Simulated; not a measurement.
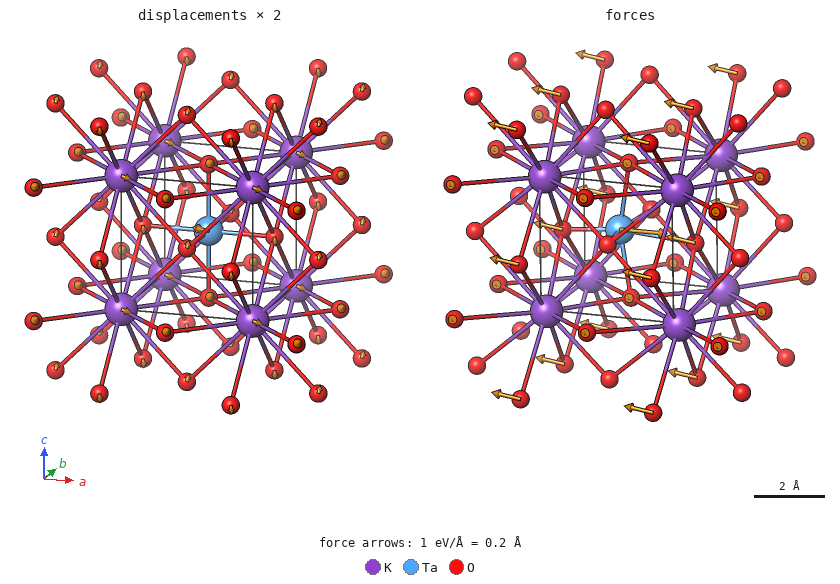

Left: solid KTaO3 (built on the perovskite type), with orange arrows for the displacements applied to it (without the part that the change of the cell carries along). Right: the displaced structure with the computed forces. Besides, the cell is strained by +2.2 % along [1 0 −1], −0.8 % along [2 −1 2], none along the third axis (volume +1.5 %). Style: ball-and-stick. Shown: the cell of the calculation, slightly off an axis.

Computed with DFT r2SCAN, scalar-relativistic, plane waves, PAW. (plane-wave cutoff 500 eV; k-point mesh 6 × 6 × 6; occupations gaussian; smearing width 0.05 eV; no spin polarisation)

Describe the distortion and the response.

Atoms are displaced by up to 0.32 Å (root mean square over those that move 0.21 Å) relative to the cell: K 0.17 Å along [3 0 −1], Ta 0.32 Å along [−2 1 0]. No relaxation follows. Some distances before and after: O–Ta 1.995 → 1.698 to 2.343 Å, K–O 2.821 → 2.666 to 3.102 Å. The space group (tolerance 0.01 Å) goes from Pm-3m (No. 221) to P1 (No. 1). It costs 231 meV per atom. Pressure: 0.0 GPa before, 6.4 GPa after. The principal stresses (compression positive) are 25.8 GPa roughly along a, −1.3 GPa along b, −5.3 GPa along c. The largest force is 7.6 eV/Å, on the Ta atom, roughly along +a. The forces mostly point back along the displacements (cosine −0.76). The gap on the k-mesh: 2.63 eV before, 3.04 eV after.

Timing: of two timed runs behind this (r2SCAN single point; inputs of 5 atoms), the shorter took 1.6 s of wall time and the longer 11 s, on 4 threads of Arm Neoverse V1. Launch command: `dft run input.yaml --threads 4 --pin off --max-ram 7168MiB --backend cpu --events-out ev --progress --plain --runs-dir out`. The hosts were shared with other jobs. The program was a development build.
